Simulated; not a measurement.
# PtS: what the fields show

Input file:

```
crystal:
  lattice:
    - [3.5050776048, 0.0, 0.0]
    - [-1.7525388024, 3.0354862556, 0.0]
    - [0.0, 0.0, 3.4207820864]
  atoms:
    - { symbol: Pt, position: [0.0, 0.0, 0.0] }
    - { symbol: S, position: [0.6666666667, 0.3333333333, 0.5] }
hamiltonian:
  xc: pbe
  pseudopotentials: { kind: paw }
kpoints:
  mp_grid: { grid: [9, 9, 8] }
scf:
  occupations: { method: fermi_dirac, width: 0.05 }
output:
  forces: true
  stress: true
  eigenvalues: true
  write_density: true
  write_potential: true
  elf: true
  volumetric_format: npy
```

Launched as:

```sh
dft run input.yaml --threads 2 --pin off --max-ram 5632MiB --backend cpu --events-out ev --progress --plain --runs-dir out
```

Below, planes, directions and counts refer to the conventional cell (a = 3.51 Å, b = 3.51 Å, c = 3.42 Å, α = 90.00°, β = 90.00°, γ = 120.00°).

Space group P-6m2; a generated structure, not necessarily the stable one; built by placing these elements on a known structure type; computed pressure about −10 GPa in this cell.

Method: Kohn-Sham DFT of a periodic cell, PBE, built-in PAW.

In a PAW calculation such maps are meaningful between the atoms, not at the nuclei.

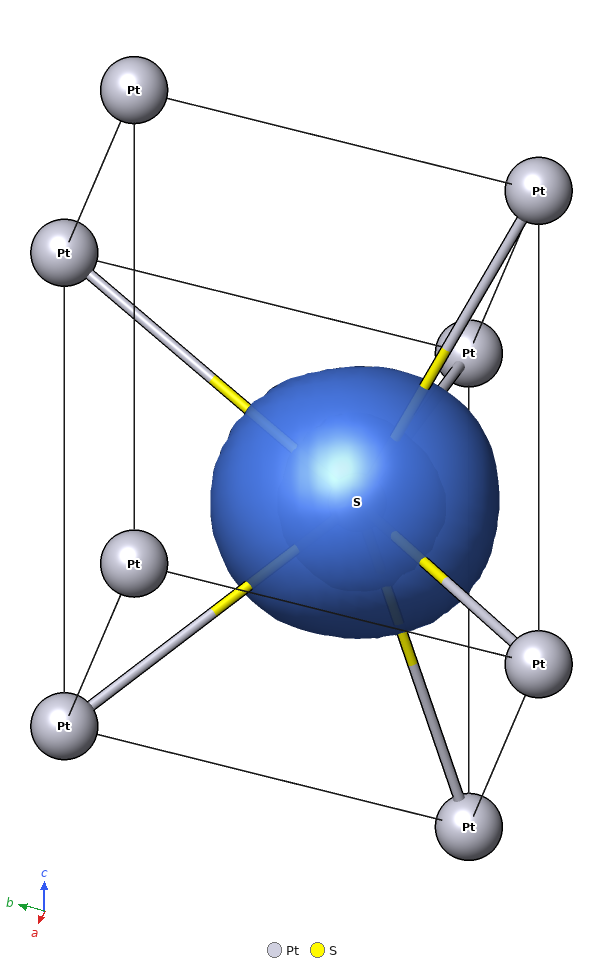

Figure 1. Isosurface of the electron localisation function at 0.75 (blue), seen at an oblique angle. Core shells and regions of very low density are left out. Sticks mark near contacts.

> What do the ELF domains correspond to?

The ELF exceeds this value in one region wrapped around S (its valence shell), counted in one cell of 2 atoms. Regions shared between cells count once. Profiles from the grid: Pt–S (2.65 Å): the ELF peaks at about 0.85 in the valence shell of S, 0.8 Å from its nucleus, and drops to about 0.25 between the two atoms.

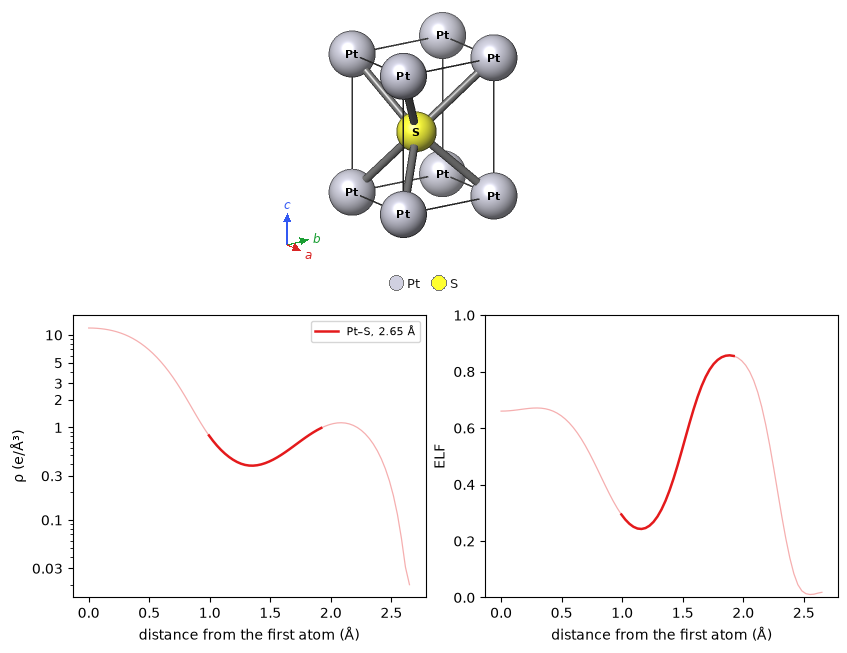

Figure 2. Valence charge density (pseudo) and electron localisation function along straight lines between neighbouring atoms. Thin, pale parts lie inside the atomic spheres. The structure is drawn too.

> What can be read from the curves?

Pt–S (2.65 Å): the density is about 0.39 e/Å³ at the midpoint; the ELF peaks at about 0.85 in the valence shell of S, 0.8 Å from its nucleus, and drops to about 0.25 between the two atoms.

> Metal or insulator at this level of theory?

It has no gap at the Fermi level in this calculation; for some compounds with open d or f shells that is a failure of the functional, or of the magnetic order tried, and not a property.
